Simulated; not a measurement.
System: antifluorite-type Be2C, space group Fm-3m (No. 225), 3 atoms in the primitive cell, relaxed with r2SCAN; cubic a = 4.321 Å. Starting point: PBE, norm-conserving set, no spin polarisation, no spin-orbit coupling, 6×6×6 k mesh, 1800 eV cutoff, fixed occupations. Many-body step: G0W0 with empty bands 75, screening cutoff 140 eV and frequency treatment contour deformation.

In PBE the smallest gap over these k points is 1.17 eV, with direct gaps of 4.15 eV at Γ, 5.92 eV at X and 6.86 eV at L.

Question: What does G0W0 give?

Answer: Over the k points that were corrected, the smallest gap goes from 1.17 eV in PBE (Γ to X) to 1.89 eV in G0W0 (Γ to X), a change of +0.72 eV (+62 %). Counted from the valence top, the lowest empty level moves by +1.04 eV at Γ, +0.72 eV at X and +1.00 eV at L; over the 8 points that were corrected the shifts run from +0.72 to +1.09 eV: a spread of 0.37 eV on a mean of 0.95 eV, so one scissor shift doesn't describe this level. Only two empty levels a point were corrected, so a higher one could drop under them. The top filled level also moves against the valence top, by −0.31 eV at X. Down to 4.7 eV under the top, the filled levels drop by about 0.07 eV more for each eV of depth, so the valence band is stretched by about 7 %.

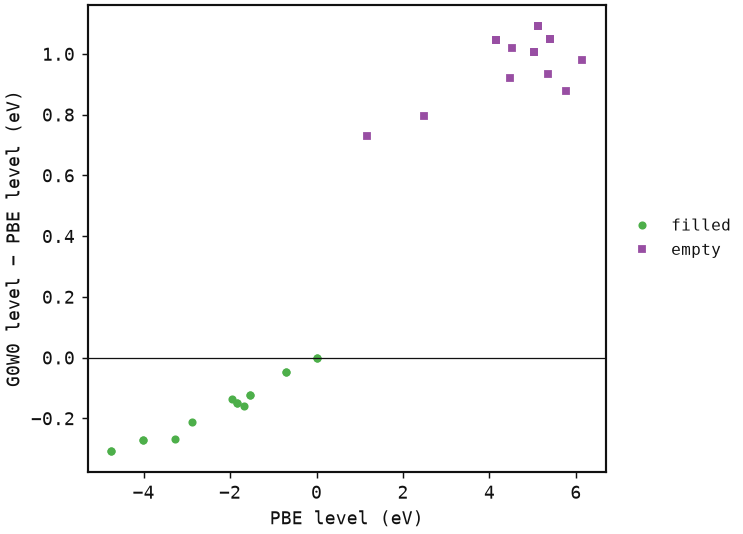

Change of each level from PBE to G0W0 against its PBE energy, both sets counted from their own valence top.

| k point | PBE direct gap (eV) | G0W0 direct gap (eV) |
| --- | --- | --- |
| Γ | 4.15 | 5.19 |
| X | 5.92 | 6.95 |
| L | 6.86 | 8.02 |

The k mesh is thin for GW. The cell was built by a generator and needn't be a form met in nature. Bands, cutoffs and mesh are finite, so these values aren't at the basis limit.

Timing: the run behind this (3 atoms in its input) took 43 s on 2 threads of Arm Neoverse V1. Launch command: `dft run input.yaml --threads 2 --pin off --max-ram 3686MiB --backend cpu --events-out ev --progress --plain --runs-dir out`. The host was shared, so the time is rough. The program was a development build.
